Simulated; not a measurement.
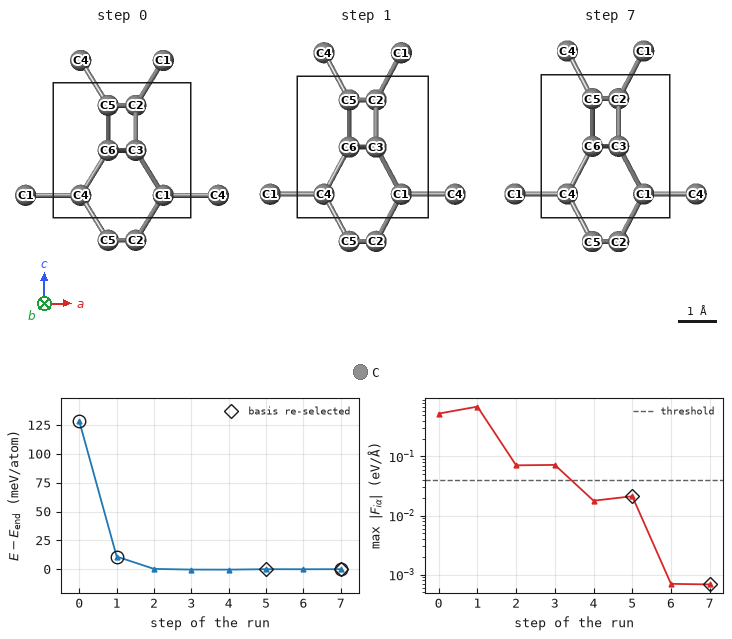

Frames of a relaxation of solid C (a generated structure, set up in P6_222) (coarse preliminary run), marked on the history of the run. Style: ball-and-stick. Shown: the cell of the calculation, along the b axis.

These are results of DFT PBE, scalar-relativistic, plane waves, PAW, not measurements.

The input:
```yaml
crystal:
  lattice:
    - [4.21234768, 0.0, 0.0]
    - [-2.10617384, 3.6480001, 0.0]
    - [0.0, 0.0, 3.57429531]
  atoms:
    - { symbol: C, position: [0.8, 0.4, 0.16666667] }
    - { symbol: C, position: [0.6, 0.4, 0.83333333] }
    - { symbol: C, position: [0.6, 0.2, 0.5] }
    - { symbol: C, position: [0.2, 0.6, 0.16666667] }
    - { symbol: C, position: [0.4, 0.6, 0.83333333] }
    - { symbol: C, position: [0.4, 0.8, 0.5] }
basis:
  ecutwfc: 420
kpoints:
  mp_grid: { grid: [6, 6, 6] }
hamiltonian:
  xc: pbe
scf:
  occupations: { method: gaussian, width: 0.1 }
  lower_state_search: "off"
output:
  forces: true
  stress: true
  eigenvalues: true
relax:
  adjacent_minimum: "off"
  f_tol: 0.04
  max_steps: 70
  cell: { stress_tol: 0.4 }
```

Command:
```bash
dft run input.yaml --threads 1 --pin off --max-ram 2560MiB --backend cpu --events-out ev --progress --plain --runs-dir out
```

**Describe the path.**

Over 5 accepted moves (7 points after the start) the energy falls by 128 meV per atom. The largest force component goes from 0.53 to 0.00068 eV/Å. Pressure: −6.67 GPa at the start and −0.05 GPa at the end. The SCF was repeated twice at an unchanged geometry on a basis and grid sized afresh for the cell, which shifted the energy by 0.4 meV per atom at most. The largest moves relative to the cell, 0.013 Å, are those of C1, C2, C3, C4, C5 and C6. C1 goes along [−2 −1 0]. Cell: a = b 4.212 → 3.940 Å (−6.5 %), c 3.574 → 3.789 Å (+6.0 %). Volume −7.3 %. Near-neighbour distances that change, for instance: C1–C4 1.459 → 1.391 Å, C1–C2 1.459 → 1.477 Å. Bond angles that change, for instance: C2–C1–C3 120.0° → 126.7°, C2–C1–C4 120.0° → 116.7°. The space group stays P6_222 (No. 180). Energy changes below include the shifts from bases selected anew. From step 0 to 1: C atoms move most (0.02 Å), volume −5.0 %, energy −117 meV per atom. From step 1 to 7: volume −2.5 %, energy −10.9 meV per atom.

```
step  E − E(0), meV/atom  largest force component, eV/Å  pressure, GPa  volume, Å³/atom                      note
   0                0.00                         0.5331          -6.67            9.154                          
   1             -117.14                         0.6991          -4.34            8.700                          
   2             -127.84                         0.0708           2.68            8.390                          
   3             -128.42                         0.0720          -0.21            8.496                          
   4             -128.46                         0.0178          -0.03            8.495                          
   5             -128.08                         0.0212          -0.17            8.495  same geometry, new basis
   6             -128.13                         0.0007          -0.04            8.487                          
   7             -128.07                         0.0007          -0.05            8.487  same geometry, new basis
```

Run time: the PBE cell relaxation behind this (6 atoms in its input) took 8.5 s (wall time) on one thread of AMD EPYC 9R45 (Zen 5), with a peak memory of 0.38 GiB. The host was shared with other jobs. The program was a development build.
